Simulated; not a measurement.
MoTe$_{2}$: geometry relaxation (part 1 of 2)

MoTe$_{2}$ (slab, 6 atoms in the cell), computed with DFT, PBE-D4, plane waves, PAW, no spin polarisation.

The geometry comes from this level: PBE.

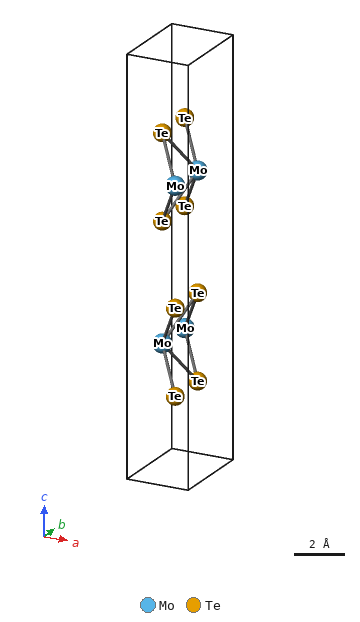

**Figure 1.** The starting structure (ball-and-stick view of the 1 × 2 repeat of the cell, with the vacuum cut short, seen slightly off an axis). An atom can appear more than once, as a periodic image. Near neighbours in the periodic cell (some may lie outside the picture): Mo has 6 Te at 2.72 Å; Te has 3 Mo at 2.72 Å.

### Results in brief

| quantity | value |
| --- | --- |
| outcome | converged |
| electrons treated | 92 |
| free energy | −37836.4102 eV |
| Fermi energy | −4.253 eV |
| gap on the k-point mesh | 0.90 eV |
| final volume | 483.56 Å³ |
| largest force (length of the vector) at the end | 0.002 eV/Å |
| hardware | 4 threads of Arm Neoverse V1, 24 GiB of memory available, shared host |
| wall time | 40 s (CPU time 2.6 min) |
| peak memory | 1.2 GiB |

### Input file
```yaml
crystal:
  lattice:
    - [3.5006673777, 0.0, 0.0]
    - [-1.7503336888, 3.0316668793, 0.0]
    - [0.0, 0.0, 45.5343651168]
  atoms:
    - { symbol: Mo, position: [0.3333333333, 0.6666666667, 0.232217978] }
    - { symbol: Te, position: [0.6666666667, 0.3333333333, 0.27215184] }
    - { symbol: Te, position: [0.6666666667, 0.3333333333, 0.1923319449] }
    - { symbol: Mo, position: [0.6666666667, 0.3333333333, 0.3827022022] }
    - { symbol: Te, position: [0.3333333333, 0.6666666667, 0.4225882352] }
    - { symbol: Te, position: [0.3333333333, 0.6666666667, 0.3427683402] }
  periodic: [true, true, false]
kpoints:
  mp_grid: { grid: [12, 12, 1] }
hamiltonian:
  xc: pbe
  dispersion: d4
scf:
  occupations: { method: fermi_dirac, width: 0.02 }
relax:
  f_tol: 0.005
  cell: {}
output:
  write_density: true
  write_potential: true
  elf: true
  volumetric_format: npy
```

Launch command:
```bash
dft run input.yaml --threads 4 --pin off --max-ram 5529MiB --backend cpu --events-out ev --progress --plain --runs-dir out
```

### What the program printed
```
Engine: dft, aarch64-unknown-linux-gnu
Pseudopotentials: kind: paw
Pseudopotential: Mo, paw, valence charge 14, recommended cutoff 420 eV (normal), Mo.paw
Pseudopotential: Te, paw, valence charge 16, recommended cutoff 420 eV (normal), Te.paw
Functional definition: PBE
  parameter kappa = 0.804
  parameter beta = 0.06672455060314922
  exchange = pbe_x(kappa = kappa, mu = beta*pi^2/3)
  correlation = pbe_c(beta = beta)
Crystal: 6 atoms, lattice volume = 483.250 Å³
Basis set: ecut = 420 eV, 9387 PW (Γ), exchange–correlation on 48×48×640 points (8 copies of the dense FFT grid, shifted against one another)
Bands: 56, of which v1, the nominal top of the filled ones, is band 46 counted from 1 (45 counted from 0)
Symmetry: 12 space group operations
Space group: P-3m1 (ITA 164), of the structure as read, at distance tolerance 7.8e-5 Å
k-points: 19 of 144
Non-local potential: Mo, projectors of the file, l = 0: 3, l = 1: 2, l = 2: 2, l = 3: 1
Non-local potential: Te, projectors of the file, l = 0: 2, l = 1: 2, l = 2: 2, l = 3: 2
PAW form: soft (Blöchl's): semilocal exchange-correlation on the pseudo side does not see the compensation charge
PAW one-centre angular grid: Mo, 590 points (default); XC on 64 Gauss nodes
PAW one-centre angular grid: Te, 590 points (default); XC on 64 Gauss nodes
Initial density: superposition of atomic densities (neutral atoms: chi_scale 0, normalization atom), corrected by the library's trained network
Initial wavefunctions: pseudopotential atomic-orbital guess
Functional: x = pbe(κ = 0.804, μ = 0.2195149727645171), c = pbe(β = 0.06672455060314922)
SCF iter   1: F=—  HF=-37836.404883 eV  |F-HF|=—  |Δ(HF+E_count)|=         —  Δρ=2.65e-3  dr2=1.09e-1  ethr=1.77e-3  ⟨swp⟩=18.3  Hψ=7205  notcnv=0  defer=3
preconditioner: auto → Resta (q_TF=auto, 2.069 Å⁻¹)  ε∞=2.9  [insulator: Δε(μ)=0.844 eV  Ē_g=7.342 eV  σ=0.020 eV  W_gap=1.00  n_scr=28 (ndim 8)  ℏωp=10.1 eV  f_vac=0.684  D(μ)=0.00/eV (n_scr^D=0)  ε∞_Penn≈2.9  vacuum switching on, ρ_ref=3.9e-3 e/Å³]
SCF iter   2: F=—  HF=-37836.421336 eV  |F-HF|=—  |Δ(HF+E_count)|=   1.65e-2  Δρ=2.03e-3  dr2=2.14e-1  ethr=1.19e-4  ⟨swp⟩=4.5  Hψ=2250  notcnv=0  defer=56
SCF iter   3: F=—  HF=-37836.407134 eV  |F-HF|=—  |Δ(HF+E_count)|=   1.42e-2  Δρ=1.09e-3  dr2=3.41e-3  ethr=1.19e-4  ⟨swp⟩=3.5  Hψ=1581  notcnv=0  defer=56
SCF iter   4: F=—  HF=-37836.409891 eV  |F-HF|=—  |Δ(HF+E_count)|=   2.76e-3  Δρ=1.74e-4  dr2=2.02e-4  ethr=3.71e-6  ⟨swp⟩=3.7  Hψ=2053  notcnv=0  defer=56
SCF iter   5: F=—  HF=-37836.409907 eV  |F-HF|=—  |Δ(HF+E_count)|=   1.68e-5  Δρ=1.11e-4  dr2=1.90e-4  ethr=2.20e-7  ⟨swp⟩=3.6  Hψ=1990  notcnv=0  defer=56
SCF iter   6: F=—  HF=-37836.409890 eV  |F-HF|=—  |Δ(HF+E_count)|=   1.80e-5  Δρ=3.88e-5  dr2=6.54e-6  ethr=2.06e-7  ⟨swp⟩=2.4  Hψ=1219  notcnv=0  defer=56
SCF iter   7: F=—  HF=-37836.410002 eV  |F-HF|=—  |Δ(HF+E_count)|=   1.13e-4  Δρ=1.18e-5  dr2=9.14e-7  ethr=7.10e-9  ⟨swp⟩=3.3  Hψ=2288  notcnv=0  defer=56
SCF iter   8: F=—  HF=-37836.410003 eV  |F-HF|=—  |Δ(HF+E_count)|=   8.81e-7  Δρ=4.20e-6  dr2=1.23e-7  ethr=9.94e-10  ⟨swp⟩=2.9  Hψ=2072  notcnv=0  defer=56
SCF iter   9: F=-37836.410003 eV  HF=-37836.410003 eV  |F-HF|=9.89e-9  |Δ(HF+E_count)|=   1.79e-7  Δρ=1.24e-6  dr2=1.05e-8  ethr=1.09e-10  ⟨swp⟩=14.6  Hψ=9000  notcnv=0
SCF 1 converged in 9 iterations: F = -37836.410003 eV  dr2 = 1.05e-8
  greatest PAW one-centre occupation: 0.998 electrons in one spin orbital (limit 2), on the Mo atom at site 3 (counted from 0), in its partial waves of l = 0
relax step   1: F+E_penalty+E_count = -37836.41000313 eV  Δ(F+E_penalty+E_count) = +0.000e0 eV  max|allowed force component| = 2.726e-2 eV/Å  Δτ_max = 0.0000 Å  P = +0.012 N/m  Ω = 483.250 Å³  fix = [c, alpha, beta]  reactions: c +0.000 N/m  (9 SCF iters, dr2 threshold 1.00e-7 eV, accepted)
Crystal: 6 atoms, lattice volume = 484.469 Å³
Initial density: handed on by an earlier stage of this run
Initial wavefunctions: those handed on with the density
iter 1 solved again at ethr=1.43e-5 eV; its pass at ethr=3.10e-3 eV (dr2=1.32e-2 eV) is discarded
SCF iter   1: F=—  HF=-37836.409859 eV  |F-HF|=—  |Δ(HF+E_count)|=         —  Δρ=1.74e-3  dr2=1.31e-2  ethr=1.43e-5  ⟨swp⟩=4.4  Hψ=6155  notcnv=0
preconditioner: auto → Resta (q_TF=auto, 2.068 Å⁻¹)  ε∞=2.9  [insulator: Δε(μ)=0.958 eV  Ē_g=7.348 eV  σ=0.020 eV  W_gap=1.00  n_scr=28 (ndim 8)  ℏωp=10.1 eV  f_vac=0.682  D(μ)=0.00/eV (n_scr^D=0)  ε∞_Penn≈2.9  vacuum switching on, ρ_ref=3.9e-3 e/Å³]
SCF iter   2: F=—  HF=-37836.408254 eV  |F-HF|=—  |Δ(HF+E_count)|=   1.60e-3  Δρ=8.58e-4  dr2=8.07e-3  ethr=1.42e-5  ⟨swp⟩=3.4  Hψ=1712  notcnv=0
SCF iter   3: F=—  HF=-37836.408592 eV  |F-HF|=—  |Δ(HF+E_count)|=   3.38e-4  Δρ=6.89e-4  dr2=1.45e-2  ethr=8.78e-6  ⟨swp⟩=4.1  Hψ=1975  notcnv=0
SCF iter   4: F=—  HF=-37836.407511 eV  |F-HF|=—  |Δ(HF+E_count)|=   1.08e-3  Δρ=1.43e-4  dr2=6.95e-5  ethr=8.78e-6  ⟨swp⟩=3.1  Hψ=1706  notcnv=0  defer=2
SCF iter   5: F=—  HF=-37836.407498 eV  |F-HF|=—  |Δ(HF+E_count)|=   1.32e-5  Δρ=7.05e-5  dr2=9.22e-5  ethr=7.56e-8  ⟨swp⟩=4.4  Hψ=2519  notcnv=0  defer=2
SCF iter   6: F=—  HF=-37836.407489 eV  |F-HF|=—  |Δ(HF+E_count)|=   9.13e-6  Δρ=1.76e-5  dr2=4.06e-6  ethr=7.56e-8  ⟨swp⟩=2.2  Hψ=1222  notcnv=0  defer=2
SCF iter   7: F=—  HF=-37836.407589 eV  |F-HF|=—  |Δ(HF+E_count)|=   1.01e-4  Δρ=6.30e-6  dr2=1.21e-6  ethr=4.41e-9  ⟨swp⟩=3.4  Hψ=2062  notcnv=0  defer=2
SCF iter   8: F=—  HF=-37836.407589 eV  |F-HF|=—  |Δ(HF+E_count)|=   4.15e-8  Δρ=1.61e-6  dr2=7.68e-8  ethr=1.32e-9  ⟨swp⟩=2.1  Hψ=1429  notcnv=0  defer=2
SCF iter   9: F=-37836.407589 eV  HF=-37836.407589 eV  |F-HF|=6.98e-10  |Δ(HF+E_count)|=  5.17e-10  Δρ=3.55e-7  dr2=1.60e-9  ethr=5.05e-11  ⟨swp⟩=14.1  Hψ=8790  notcnv=0
SCF 2 converged in 9 iterations: F = -37836.407589 eV  dr2 = 1.60e-9
relax step   2: F+E_penalty+E_count = -37836.40758941 eV  Δ(F+E_penalty+E_count) = +2.414e-3 eV  max|allowed force component| = 1.108e-1 eV/Å  Δτ_max = 0.0431 Å  P = +0.103 N/m  Ω = 484.469 Å³  energy of the carried Pulay correction = -7.353e-5 eV  fix = [c, alpha, beta]  (9 SCF iters, dr2 threshold 4.64e-8 eV, rejected (line search))
Crystal: 6 atoms, lattice volume = 483.556 Å³
iter 1 solved again at ethr=9.30e-6 eV; its pass at ethr=3.10e-3 eV (dr2=8.56e-3 eV) is discarded
SCF iter   1: F=—  HF=-37836.411607 eV  |F-HF|=—  |Δ(HF+E_count)|=         —  Δρ=1.40e-3  dr2=8.54e-3  ethr=9.30e-6  ⟨swp⟩=4.2  Hψ=5915  notcnv=0
preconditioner: auto → Resta (q_TF=auto, 2.069 Å⁻¹)  ε∞=2.9  [insulator: Δε(μ)=0.897 eV  Ē_g=7.350 eV  σ=0.020 eV  W_gap=1.00  n_scr=28 (ndim 8)  ℏωp=10.1 eV  f_vac=0.683  D(μ)=0.00/eV (n_scr^D=0)  ε∞_Penn≈2.9  vacuum switching on, ρ_ref=3.9e-3 e/Å³]
SCF iter   2: F=—  HF=-37836.410574 eV  |F-HF|=—  |Δ(HF+E_count)|=   1.03e-3  Δρ=6.99e-4  dr2=5.54e-3  ethr=9.28e-6  ⟨swp⟩=3.2  Hψ=1591  notcnv=0
SCF iter   3: F=—  HF=-37836.410745 eV  |F-HF|=—  |Δ(HF+E_count)|=   1.71e-4  Δρ=5.75e-4  dr2=9.06e-3  ethr=6.02e-6  ⟨swp⟩=3.6  Hψ=1943  notcnv=0
SCF iter   4: F=—  HF=-37836.410072 eV  |F-HF|=—  |Δ(HF+E_count)|=   6.73e-4  Δρ=1.18e-4  dr2=4.90e-5  ethr=6.02e-6  ⟨swp⟩=3.1  Hψ=1646  notcnv=0
SCF iter   5: F=—  HF=-37836.410050 eV  |F-HF|=—  |Δ(HF+E_count)|=   2.23e-5  Δρ=7.60e-5  dr2=1.09e-4  ethr=5.33e-8  ⟨swp⟩=4.5  Hψ=2539  notcnv=0  defer=1
SCF iter   6: F=—  HF=-37836.410039 eV  |F-HF|=—  |Δ(HF+E_count)|=   1.09e-5  Δρ=1.42e-5  dr2=1.68e-6  ethr=5.33e-8  ⟨swp⟩=2.1  Hψ=1277  notcnv=0  defer=1
SCF iter   7: F=—  HF=-37836.410143 eV  |F-HF|=—  |Δ(HF+E_count)|=   1.04e-4  Δρ=5.15e-6  dr2=4.78e-7  ethr=1.83e-9  ⟨swp⟩=3.5  Hψ=2305  notcnv=0  defer=1
SCF iter   8: F=—  HF=-37836.410143 eV  |F-HF|=—  |Δ(HF+E_count)|=   9.60e-9  Δρ=1.27e-6  dr2=3.69e-8  ethr=5.19e-10  ⟨swp⟩=2.6  Hψ=1619  notcnv=0  defer=1
SCF iter   9: F=—  HF=-37836.410143 eV  |F-HF|=—  |Δ(HF+E_count)|=   3.57e-9  Δρ=3.49e-7  dr2=1.00e-9  ethr=4.01e-11  ⟨swp⟩=2.6  Hψ=1611  notcnv=0  defer=1
SCF iter  10: F=—  HF=-37836.410143 eV  |F-HF|=—  |Δ(HF+E_count)|=   1.40e-9  Δρ=9.21e-8  dr2=5.87e-11  ethr=1.09e-12  ⟨swp⟩=4.2  Hψ=2443  notcnv=0  defer=1
SCF iter  11: F=-37836.410143 eV  HF=-37836.410143 eV  |F-HF|=7.28e-12  |Δ(HF+E_count)|=  1.31e-10  Δρ=2.88e-8  dr2=9.77e-12  ethr=1.00e-12  ⟨swp⟩=9.7  Hψ=6129  notcnv=0
SCF 3 converged in 11 iterations: F = -37836.410143 eV  dr2 = 9.77e-12
relax step   3: F+E_penalty+E_count = -37836.41014332 eV  Δ(F+E_penalty+E_count) = -1.402e-4 eV  max|allowed force component| = 2.096e-3 eV/Å  Δτ_max = 0.0086 Å  P = +0.019 N/m  Ω = 483.556 Å³  energy of the carried Pulay correction = -1.850e-5 eV  fix = [c, alpha, beta]  reactions: c +0.000 N/m  (11 SCF iters, accepted)
Initial wavefunctions: pseudopotential atomic-orbital guess (no wavefunctions were taken with the density)
iter 1 solved again at ethr=1.24e-7 eV; its pass at ethr=3.10e-3 eV (dr2=1.14e-4 eV) is discarded
SCF iter   1: F=—  HF=-37836.409959 eV  |F-HF|=—  |Δ(HF+E_count)|=         —  Δρ=6.99e-6  dr2=5.40e-9  ethr=1.24e-7  ⟨swp⟩=7.3  Hψ=12301  notcnv=0
eigensolver tolerance schedule: the retry pair's looser diagonalisation over-reported the residual by 21034.19 of it (diagonalisation noise at 5.19 of the residual, at the tolerance the schedule requests for it); recorded, not acted on — ethr = c·dr2/N_el stays at c = 1.0e-1
preconditioner: auto → Resta (q_TF=auto, 2.069 Å⁻¹)  ε∞=2.9  [insulator: Δε(μ)=0.896 eV  Ē_g=7.346 eV  σ=0.020 eV  W_gap=1.00  n_scr=28 (ndim 8)  ℏωp=10.1 eV  f_vac=0.683  D(μ)=0.00/eV (n_scr^D=0)  ε∞_Penn≈2.9  vacuum switching on, ρ_ref=3.9e-3 e/Å³]
SCF iter   2: F=—  HF=-37836.410119 eV  |F-HF|=—  |Δ(HF+E_count)|=   1.60e-4  Δρ=3.50e-6  dr2=1.53e-9  ethr=5.87e-12  ⟨swp⟩=6.2  Hψ=4341  notcnv=0
SCF iter   3: F=—  HF=-37836.410157 eV  |F-HF|=—  |Δ(HF+E_count)|=   3.82e-5  Δρ=6.87e-7  dr2=2.69e-9  ethr=1.67e-12  ⟨swp⟩=4.3  Hψ=1904  notcnv=0
SCF iter   4: F=—  HF=-37836.410159 eV  |F-HF|=—  |Δ(HF+E_count)|=   2.33e-6  Δρ=3.01e-7  dr2=2.71e-10  ethr=1.67e-12  ⟨swp⟩=3.2  Hψ=1518  notcnv=0
SCF iter   5: F=—  HF=-37836.410160 eV  |F-HF|=—  |Δ(HF+E_count)|=   1.04e-6  Δρ=7.99e-8  dr2=2.17e-11  ethr=1.00e-12  ⟨swp⟩=2.7  Hψ=1438  notcnv=0
SCF iter   6: F=—  HF=-37836.410161 eV  |F-HF|=—  |Δ(HF+E_count)|=   1.80e-7  Δρ=4.09e-8  dr2=8.96e-11  ethr=1.00e-12  ⟨swp⟩=15.4  Hψ=6768  notcnv=0  recentre
SCF iter   7: F=-37836.410161 eV  HF=-37836.410161 eV  |F-HF|=1.17e-8  |Δ(HF+E_count)|=   6.53e-9  Δρ=1.39e-8  dr2=2.02e-12  ethr=1.00e-12  ⟨swp⟩=7.6  Hψ=5217  notcnv=0
SCF 4 converged in 7 iterations: F = -37836.410161 eV  dr2 = 2.02e-12
relax step   4: F+E_penalty+E_count = -37836.41016064 eV  Δ(F+E_penalty+E_count) = -1.733e-5 eV  max|allowed force component| = 2.095e-3 eV/Å  Δτ_max = 0.0000 Å  P = +0.019 N/m  Ω = 483.556 Å³  fix = [c, alpha, beta]  reactions: c +0.000 N/m  stress off target by 1.90e-2 N/m on what of the cell is left free  SCF on the basis re-selected at this cell (its energy is not comparable with the rows above)  (7 SCF iters)
```

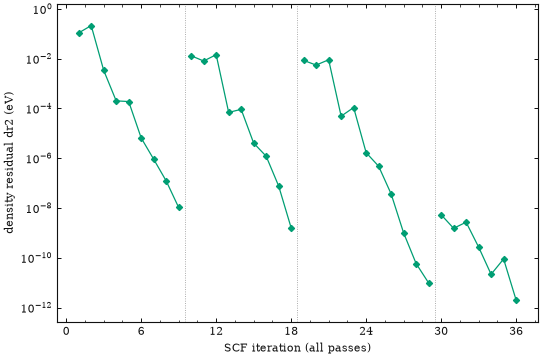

**Figure 2.** Convergence of the self-consistent field: density residual dr2 against the SCF iteration. The dotted lines part the SCF passes of the relaxation: geometry steps, rejected trials and re-solves on a re-selected basis. The passes take 9, 9, 11 and 7 iterations.

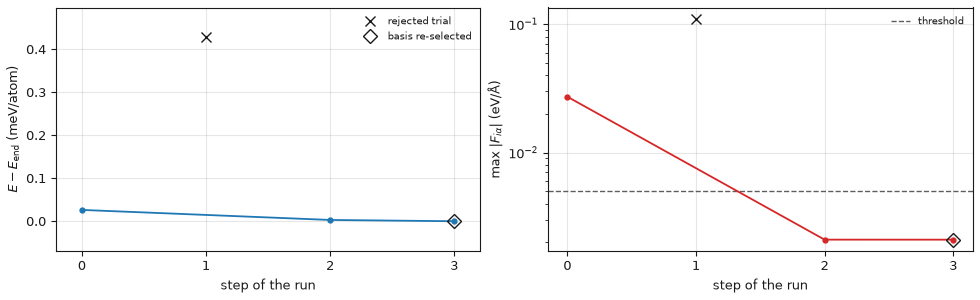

**Figure 3.** Progress of the relaxation, step by step (the first geometry is step 0 here and step 1 in the log). The largest moves relative to the cell, 0.009 Å, are those of Te2 and Te6. Largest moves by element: Te 0.009 Å, Mo 0.007 Å. After 2 geometry steps the energy has fallen by next to nothing (0.0 meV per atom). The largest force component goes from 0.027 to 0.0021 eV/Å. The line search rejected the trial step at point 1 (counted from 0) and went back. A last SCF at the same geometry on a re-selected plane-wave basis shifts the energy by next to nothing (0.0 meV per atom). (Atoms are counted from 1 in the order of the input.)
